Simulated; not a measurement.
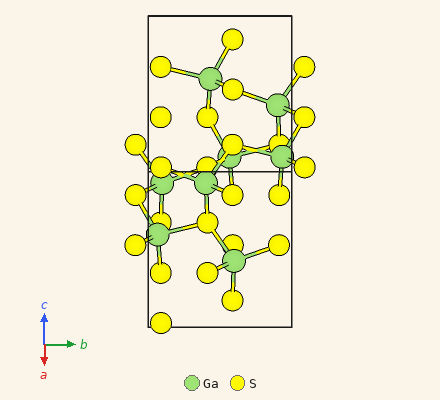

The structure, seen along [101]; the drawing may span several cells.

Structure (in its standard cell), the geometry relaxed with DFT, PAW plane waves, r2scan; the starting structure was generated, so it need not be a known form of this composition:

```cif
data_structure
_symmetry_space_group_name_H-M 'Cc'
_symmetry_Int_Tables_number 9
_cell_length_a 11.2498
_cell_length_b 6.4574
_cell_length_c 7.0584
_cell_angle_alpha 90.000
_cell_angle_beta 121.075
_cell_angle_gamma 90.000
_cell_volume 439.17
loop_
_atom_site_label
_atom_site_type_symbol
_atom_site_symmetry_multiplicity
_atom_site_Wyckoff_symbol
_atom_site_fract_x
_atom_site_fract_y
_atom_site_fract_z
_atom_site_occupancy
Ga1 Ga 4 a 0.44264 0.90250 0.86961 1
Ga2 Ga 4 a 0.28362 0.43374 0.87947 1
S1 S 4 a 0.48575 0.58937 0.01361 1
S2 S 4 a 0.14672 0.41275 0.49639 1
S3 S 4 a 0.31380 0.08718 0.98689 1
```

> Predict the [101] zone-axis pattern (200 kV, kinematic, B = 1 Å²).

The spots form a centred rectangular net with both shortest vectors at d = 4.75 Å, 85.4° apart. They are 1 1 -1 and -1 1 1. The pattern has symmetry 2mm. The lattice centring (C) removes all reflections that break h + k = 2n.

Strongest reflections with d > 1.46 Å, one of each family (|F|² from tabulated Gaussian fits of the electron scattering factors, times a small damping for the curvature of the Ewald sphere):

```
   hkl  d (Å)  I (strongest = 100)
 0 2 0  3.229                  100
3 3 -3  1.582                   42
2 0 -2  3.500                   28
 0 4 0  1.614                   28
3 1 -3  2.194                   26
4 0 -4  1.750                   12
```

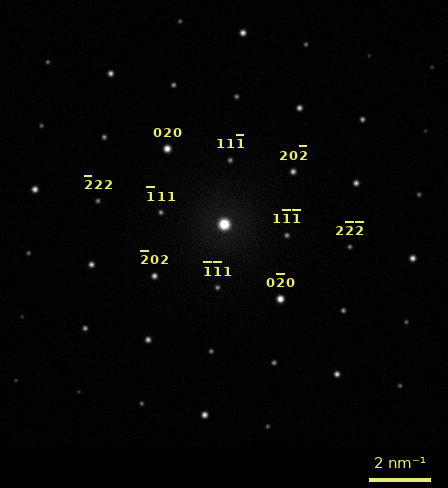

Calculated pattern, seen from the source side with [101] pointing towards the source.

Run time: the run behind this (10 atoms in its input) took 10 min of wall time on 2 threads (processor not recorded). The command was `dft run input.yaml --threads 2 --pin off --max-ram 2560MiB --backend cpu --events-out ev --progress --plain --runs-dir out`. The program was a development build.
